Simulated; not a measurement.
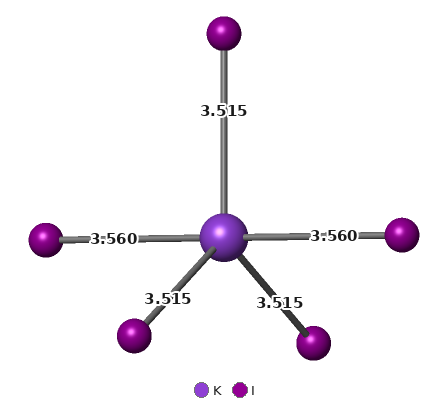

The surroundings of site K1 (at 0.333, 0.667, 0.750) in KI in space group P6_3/mmc, with bond lengths in Å.

Source of the atomic positions: the end point of a relaxation with DFT PBE, scalar-relativistic, plane waves, PAW; the starting structure was generated, so it need not be a known form of this composition.

```
CELL_PARAMETERS angstrom
6.08888 0.00000 0.00000
-3.04444 5.27313 0.00000
0.00000 0.00000 7.11966
ATOMIC_POSITIONS crystal
K 0.33333 0.66667 0.75000
K 0.66667 0.33333 0.25000
I 0.33333 0.66667 0.25000
I 0.66667 0.33333 0.75000
```

Bond valence s = exp((R0 − d)/b), R0 fitted to published crystal structures with b = 0.37 Å; R0 in Å: K+–I 2.916.

Q: Calculate the bond-valence sum of K1 from the bonds drawn.

A: 3 × 0.198 + 2 × 0.175 = 0.95 v.u., against a formal valence of 1: a close match.

Q: And over the whole structure?

A:
```json
{"site": "K1", "x, y, z": "0.333, 0.667, 0.750", "formal valence": "+1", "bond-valence sum": "0.94", "difference": "-0.06"}
{"site": "I1", "x, y, z": "0.333, 0.667, 0.250", "formal valence": "−1", "bond-valence sum": "0.94", "difference": "-0.06"}
```

These sums include all anions within 5 Å. The global instability index (root mean square of the differences over all atoms) is 0.06 v.u.: little strain. Cells relaxed with PBE tend to have slightly long bonds, which would lower such sums; a cell held at other lengths needn't follow.

The PBE cell relaxation behind this (4 atoms in its input) needed 82 s of wall time on one thread of Intel Xeon 6975P-C (Granite Rapids), with a peak memory of 0.55 GiB. Command: `dft run input.yaml --threads 1 --pin off --max-ram 2048MiB --backend cpu --events-out ev --progress --plain --runs-dir out`. The host was shared, and the program was a development build.
